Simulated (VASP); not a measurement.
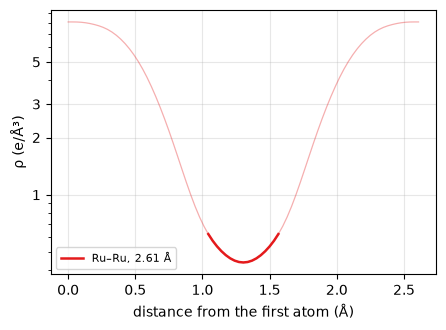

The picture shows: Ru. Valence pseudo-density along straight lines between neighbouring atoms. Thin, pale parts lie inside the atomic spheres.

Space group Im-3m; a generated structure, not necessarily the stable one; changed on purpose from its base cell (volume × 0.96); computed pressure about 13 GPa in this cell; spin-polarised.

The calculation used Kohn-Sham DFT of a periodic cell, PBE, VASP PAW PBE potentials, recommended (VASP).

In a PAW calculation such maps are meaningful between the atoms, not at the nuclei.

```
Ru
1.0
     3.01187    0.00000    0.00000
     0.00000    3.01187    0.00000
     0.00000    0.00000    3.01187
Ru
2
Cartesian
  0.0000 0.0000 0.0000
  1.5059 1.5059 1.5059
```

### What can be read from the curves?

Ru–Ru (2.61 Å): ρ at the midpoint is about 0.44 e/Å³.

Cost: the PBE single point behind this took 67 s (wall time) on one MPI rank of Intel Xeon Platinum 8259CL (Skylake/Cascade Lake). The command was `mpirun -np 1 vasp_std > vasp.out`. The host was shared, so the time is rough.
